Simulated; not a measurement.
**Mo: a failed or faulty run and its cure**

System: Mo (1 atom in the cell).
Method of run 1: DFT, PBE, all-electron LAPW, scalar-relativistic.

Text and figures count atoms from 1; the logs count them from 0 in places.

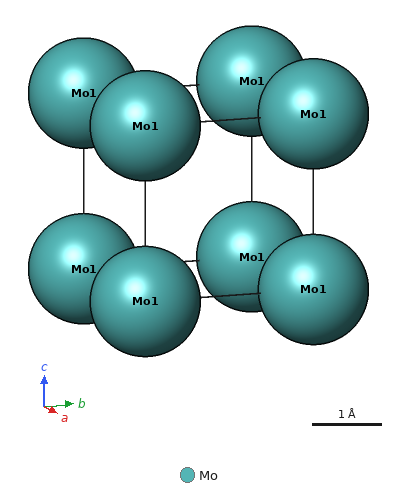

**Figure 1.** The structure as given in the input (spheres-only view of the cell of the calculation, seen slightly off an axis; atoms are numbered from 1 in the order of the input).

### Input file, run 1
```yaml
crystal:
  lattice:
    - [2.6048782482, 0.0, 0.0]
    - [0.0, 2.6048782482, 0.0]
    - [0.0, 0.0, 2.6048782482]
  atoms:
    - { symbol: Mo, position: [0.0, 0.0, 0.0] }
kpoints:
  mp_grid: { grid: [12, 12, 12] }
scf:
  occupations: { method: fermi_dirac, width: 0.03 }
hamiltonian:
  xc: pbe
  pseudopotentials:
    kind: all_electron
    lapw: { basis_error: 0.0005, muffin_tin_radii: { Mo: 1.524 } }
output:
  forces: true
  stress: true
  eigenvalues: true
```

Hardware: 1 CPU thread, shared host.

### Output (run 1)
```
Error: `kind: all_electron` solves this crystal on LAPW (the input types lapw, or this build lists no dataset of some species for it), and no LAPW basis is found for it: the given muffin-tin radii of Mo and Mo, or the smallest supported ones, add up to 3.048 Å, and 2.605 Å are free between these atoms; give smaller radii, or leave one out; where each species has a listed dataset, leave lapw and dirac_shells out and run without spin–orbit coupling, or set another kind (and leave the keys of all_electron out)
```

What went wrong, and how is the input to be mended?

The program refused the input: “`kind: all_electron` solves this crystal on LAPW (the input types lapw, or this build lists no dataset of some species for it), and no LAPW basis is found for it: the given muffin-tin radii of Mo and Mo, or the smallest supported ones, add up to 3.048 Å, and 2.605 Å are free between these atoms; give smaller radii, or leave one out …”

A run of the same system that converges differs from this input as follows (lines with − go, lines with + come):
```diff
-    lapw: { basis_error: 0.0005, muffin_tin_radii: { Mo: 1.524 } }
+    lapw: { basis_error: 0.0005, muffin_tin_radii: { Mo: 0.816 } }
```

### Output, shortened to warnings, some set-up lines, iterations and results (run 2)
```
Basis set: ecut = 794.8429178250636 eV, 895 PW (Γ), exchange–correlation at level 2
Symmetry: 48 space group operations
k-points: 84 of 1728
Initial density: superposition of atomic densities (chi_scale 0.1, normalization cell)
[...]
SCF iter   1: F=—  HF=-110177.090487 eV  |F-HF|=—  |Δ(HF+E_count)|=         —  Δρ=8.62e-2  dr2=1.21e0  ethr=3.78e-3  ⟨swp⟩=2.1  Hψ=10559  notcnv=0
SCF iter   2: F=—  HF=-110176.798176 eV  |F-HF|=—  |Δ(HF+E_count)|=   2.92e-1  Δρ=4.90e-2  dr2=3.95e-1  ethr=3.78e-3  ⟨swp⟩=2.0  Hψ=4788  notcnv=0
SCF iter   3: F=—  HF=-110176.698564 eV  |F-HF|=—  |Δ(HF+E_count)|=   9.96e-2  Δρ=6.26e-3  dr2=1.93e-3  ethr=5.92e-6  ⟨swp⟩=2.8  Hψ=8627  notcnv=0
SCF iter   4: F=—  HF=-110176.698745 eV  |F-HF|=—  |Δ(HF+E_count)|=         —  Δρ=1.40e-3  dr2=1.68e-4  ethr=5.92e-6  ⟨swp⟩=3.0  Hψ=5024  notcnv=0
SCF iter   5: F=—  HF=-110176.698675 eV  |F-HF|=—  |Δ(HF+E_count)|=   6.97e-5  Δρ=3.56e-4  dr2=2.07e-5  ethr=5.24e-7  ⟨swp⟩=2.0  Hψ=4460  notcnv=0
SCF iter   6: F=-110176.698667 eV  HF=-110176.698667 eV  |F-HF|=2.92e-8  |Δ(HF+E_count)|=   8.27e-6  Δρ=2.23e-5  dr2=2.19e-8  ethr=6.47e-8  ⟨swp⟩=2.4  Hψ=4493  notcnv=0
SCF 1 converged in 6 iterations: F = -110176.698667 eV  dr2 = 2.19e-8
SCF converged after 6 iterations
Free energy (F): -110176.698667 eV
Harris-Foulkes:  -110176.698667 eV  (|F-HF|=2.92e-8)
Internal energy: -110176.695540 eV  (E = F + TS)
E sigma→0 (E₀):  -110176.697104 eV
Entropy (-TS):   -0.003127 eV (-3.127 meV/atom)
Fermi energy:    20.143735 eV
--- Per-component energies (eV) ---
  E_band       = -5074.483581
  E_kinetic    = 114176.545368
  E_xc         = -3370.880932
  E_electrostatic = -220982.359975  (all electrons and nuclei)
  E_smearing   = -0.003127  (= −TS)
  E_closure    = 0.000000  (closes the sum)
  E_atoms      = -110166.923224  (free atoms, spherical and without spin; not in F)
  Σ components = -110176.698667   (vs F -110176.698667, Δ=0.00e0)
  Basis errors (estimates in eV, not in F): energy 2.7e-4 per atom: plane waves 2.5e-4 (1.5e-4 summed), levels above the bands 8.9e-156, relativity 1.0e-7, radial functions 2.0e-5, core shells 2.2e-11; eigenvalues (radial functions only) 8.9e-6; not estimated: angular momenta, meshes, grids; target …
--- Forces (eV/Å), atoms counted from 1 ---
  atom   1  Mo    -0.00000000     0.00000000     0.00000000
  max |Σ_I F_I| component: 2.37e-29 eV/Å
--- Stress (GPa, compression-positive) ---
       -0.029059       0.000000       0.000000
        0.000000      -0.029059       0.000000
        0.000000       0.000000      -0.029059
  P = ⅓ Tr σ = -0.0291 GPa (-0.291 kbar)
```

### The two runs side by side

```csv
quantity,run 1,run 2
outcome,refused,converged
free energy per atom (eV),–,−110176.6987
pressure (GPa),–,−0.03
volume per atom (Å³),–,17.68
largest force (eV/Å),–,0.000
SCF iterations,–,6
irreducible k-points,–,84
plane waves at Γ,–,895
```
